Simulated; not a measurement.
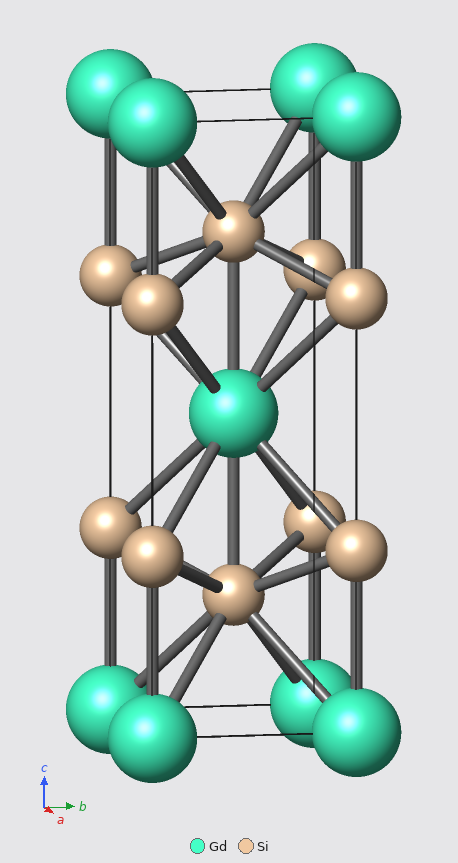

Structure drawing (ball-and-stick), viewed slightly off an axis. The conventional unit cell is drawn as a box.

GdSi₂, space group I4/mmm (No. 139), a = 3.398 Å, b = 3.398 Å, c = 10.141 Å, α = 90.00°, β = 90.00°, γ = 90.00°. Source of the structure: a structure type filled with these elements by a generator (whether the compound takes this form wasn't checked). Earlier steps of the study, as a rule a relaxation of our own, may have changed the cell and positions, so they can lie some per cent off the listed ones. It went into a calculation with the program.

This one geometry was computed with an electronic-structure code (DFT, plane waves, PAW) at three levels of theory: PBE+U (U_eff = 5.00 eV on Gd f), PBE+U (U_eff = 2.00 eV on Gd f) and PBE+U (U_eff = 1.00 eV on Gd f).

**How does the band gap change with the level of theory?**

All levels give a metal.

**Collect the results in a table.**

| level | cutoff (eV) | k-mesh of the run's cell | gap (eV) | pressure (GPa) | absolute moment (μB/atom) |
| --- | --- | --- | --- | --- | --- |
| PBE+U (U_eff = 5.00 eV on Gd f) | 420 | 12×12×12 | metal | -0.1 | 2.58 |
| PBE+U (U_eff = 2.00 eV on Gd f) | 420 | 12×12×12 | metal | -0.4 | 2.56 |
| PBE+U (U_eff = 1.00 eV on Gd f) | 420 | 12×12×12 | metal | -0.5 | 2.55 |

Gaps are taken on the k-mesh or band path of each run.

Timing: 3 timed runs behind this (PBE+U single point; inputs of 3 atoms) took 16 to 18 s of wall time each, on 2 threads of Arm Neoverse V1. Launch command: `dft run input.yaml --threads 2 --pin off --max-ram 2662MiB --backend cpu --events-out ev --progress --plain --runs-dir out`. The hosts were shared, so the times are rough. The program was a development build.
